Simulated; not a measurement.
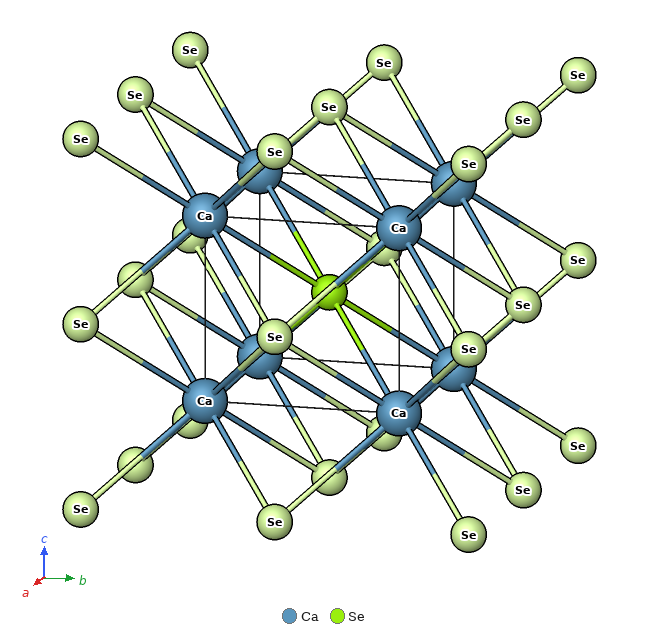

Ball-and-stick representation of a periodic structure, projected slightly off an axis. Atoms at the boundary of the conventional unit cell (the box) are drawn once for each face, edge or corner they touch. Outside the box, the atoms bonded to those within are drawn, in fainter colours.

CaSe, space group P4/mmm (No. 123), a = 3.850 Å, b = 3.850 Å, c = 3.635 Å, α = 90.00°, β = 90.00°, γ = 90.00°. The structure comes from a structure type filled with these elements by a generator (whether the compound takes this form wasn't checked). The cell was then strained or its atoms displaced on purpose. A calculation with the program used it as input.

This one geometry was computed with an electronic-structure code (DFT, plane waves, PAW) at three levels of theory: r2SCAN, PBE and HSE06. It was relaxed with r2SCAN and then strained.

> How does the band gap change with the level of theory?

PBE: a gap of 0.34 eV, direct; r2SCAN: a gap of 0.78 eV, direct; HSE06: a gap of 1.08 eV, direct.

> Collect the results in a table.

| level | cutoff (eV) | k-mesh of the run's cell | gap (eV) | pressure (GPa) |
| --- | --- | --- | --- | --- |
| r2SCAN | 500 | 8×8×8 | 0.78 | -4.9 |
| PBE | 420 | 8×8×8 | 0.34 | -4.1 |
| HSE06 | 420 | 6×6×6 | 1.08 | -4.8 |

Gaps are taken on the k-mesh or band path of each run.

Wall times with 2 atoms in the input: PBE single point, 2.6 s; r2SCAN single point, 5.9 s; HSE06 single point, 65 s. They ran on 4 threads of Arm Neoverse N1. Launch command: `dft run input.yaml --threads 4 --pin off --max-ram 3686MiB --backend cpu --events-out ev --progress --plain --runs-dir out`. Each time covers all that its run computed. The hosts were shared, so the times are rough. The program was a development build.
